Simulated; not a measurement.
Ge

Input

```
crystal:
  lattice:
    - [-0.0252940762, 2.839948171, 2.839948171]
    - [2.839948171, -0.0252940762, 2.839948171]
    - [2.839948171, 2.839948171, -0.0252940762]
  atoms:
    - { symbol: Ge, position: [-0.0005465283, -0.0005465283, -0.0005465283] }
    - { symbol: Ge, position: [0.2505465283, 0.2505465283, 0.2505465283] }
kpoints:
  mp_grid: { grid: [8, 8, 8] }
  band_path:
    path:
      - [0.0, 0.0, 0.0]
      - [0.5, 0.0, 0.5]
      - [0.625, 0.25, 0.625]
      - [0.375, 0.375, 0.75]
      - [0.5, 0.5, 0.5]
      - [0.5, 0.25, 0.75]
      - [-0.007324, 0.002604, 0.003906]
    npoints: 1
hamiltonian:
  xc: pbe
scf:
  occupations: { method: fermi_dirac, width: 0.02 }
  n_extra_bands: 4
output:
  forces: true
  stress: true
  eigenvalues: true
  write_density: true
  write_potential: true
  elf: true
  volumetric_format: npy
```

Command:

```sh
dft run input.yaml --threads 2 --pin off --max-ram 29491MiB --backend cpu --events-out ev --progress --plain --runs-dir out
```

Below, planes, directions and counts refer to the conventional cell (a = 4.05 Å, b = 4.05 Å, c = 9.79 Å, α = 90.00°, β = 90.00°, γ = 120.00°).

Space group R-3m; started from the diamond prototype, which need not be the ambient phase; changed on purpose from its base cell (epitaxial 111 strain +1.0%).

Theory: DFT, PBE, plane waves, PAW.

Core electrons are frozen (PAW), and the valence fields are smoothed inside the atomic spheres.

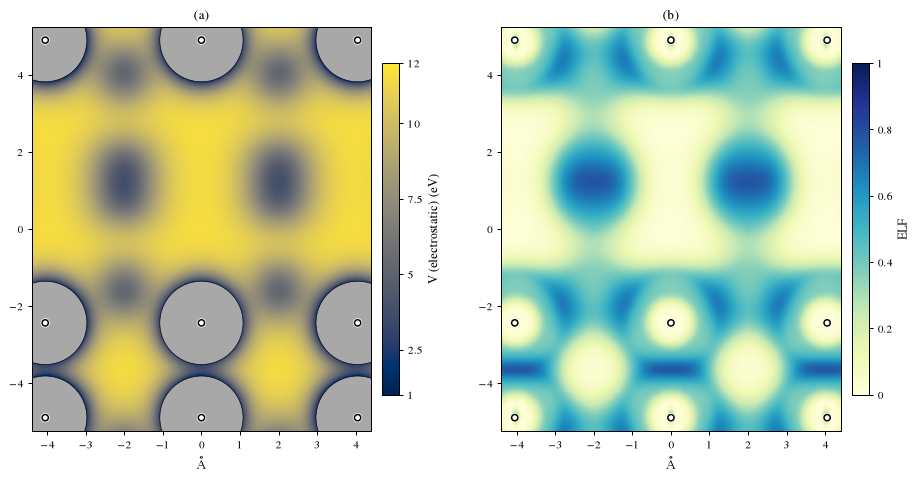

Figure 1. (a) electrostatic potential (local pseudopotential plus Hartree) felt by an electron; (b) ELF on the (100) plane of the conventional cell. Circles mark the nuclei in the plane (Ge). Grey discs cover the atomic cores in the potential map.

What do the fields say about this system?

The plane passes through Ge nuclei.
Ge–Ge (2.46 Å): the ELF peaks at about 0.75 between the atoms; a shared electron pair.
Outside the cores the potential energy rises away from the atoms and is highest about 2.4 Å from the nearest atoms; its zero is arbitrary.

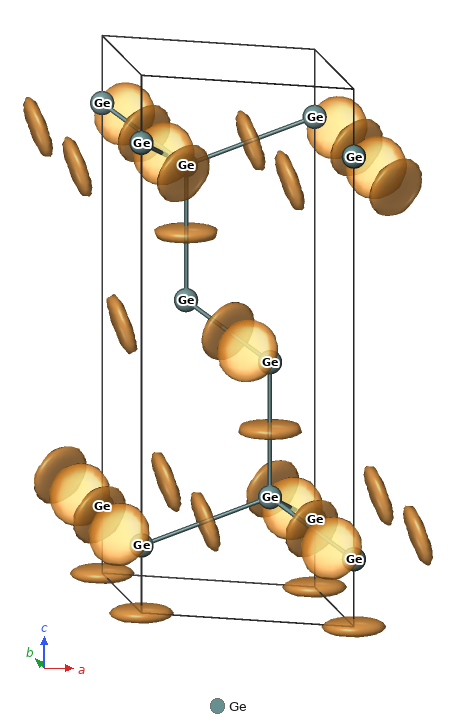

Figure 2. Isosurface of the ELF at 0.7 (orange), seen slightly off an axis. Core shells and regions of very low density are left out. Sticks mark near contacts.

Where are the electrons localised?

The surface consists of twelve regions between bonded Ge–Ge atoms (shared pairs), counted in one cell of 6 atoms. Any copies at cell faces, edges or corners count once.

Cost: the PBE single point behind this (2 atoms in its input) took 1.4 s of wall time on 2 threads of AMD EPYC 7R13 (Zen 3), with a peak memory of 0.47 GiB. The host was shared, so the time is rough. The program was a development build.
